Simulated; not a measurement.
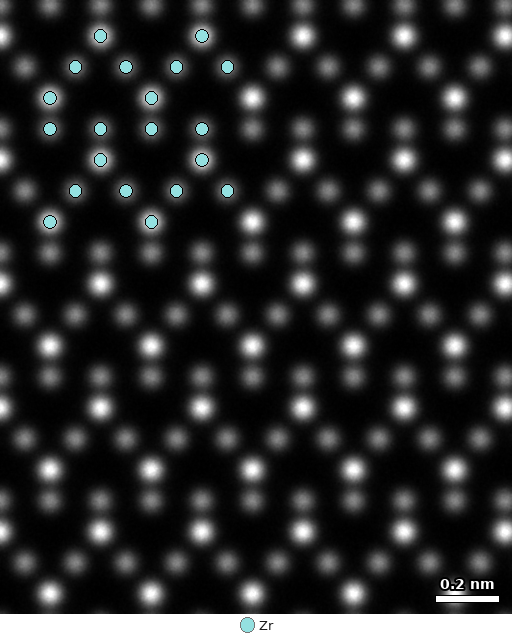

Z-contrast image of Zr (Pm-3n, No. 223) along [211]. The image is simulated as a sum over atoms of Z^1.8, blurred by a 0.59 Å probe (no channelling). The probe carries 15 % of its weight in a tail 2.5 times as wide. Shot noise was added. Model: the input geometry of an electronic-structure calculation (not necessarily at equilibrium); the starting structure was generated, so it need not be a known form of this composition.

Coloured dots in one corner mark the columns of the model.

> Describe what the image shows.

The columns repeat on a rectangular net of 3.29 × 4.03 Å (plane group p2mg). The brightest columns hold 2 Zr per repeat; in falling brightness follow 1 Zr (about 50 %). Brightness is counted from the darkest point of the image. The closest visible columns (Zr and Zr) are 1.01 Å apart in projection. Along the beam the structure repeats every 13.97 Å (by the cell; the image doesn't show it).

| column | atoms along the beam per repeat | peak brightness |
| --- | --- | --- |
| Zr | 2 Zr | 100 % |
| Zr | 1 Zr | 50 % |

The calculation behind this (8 atoms in its input) took 19 s on 2 threads (processor not recorded). The program was a development build.
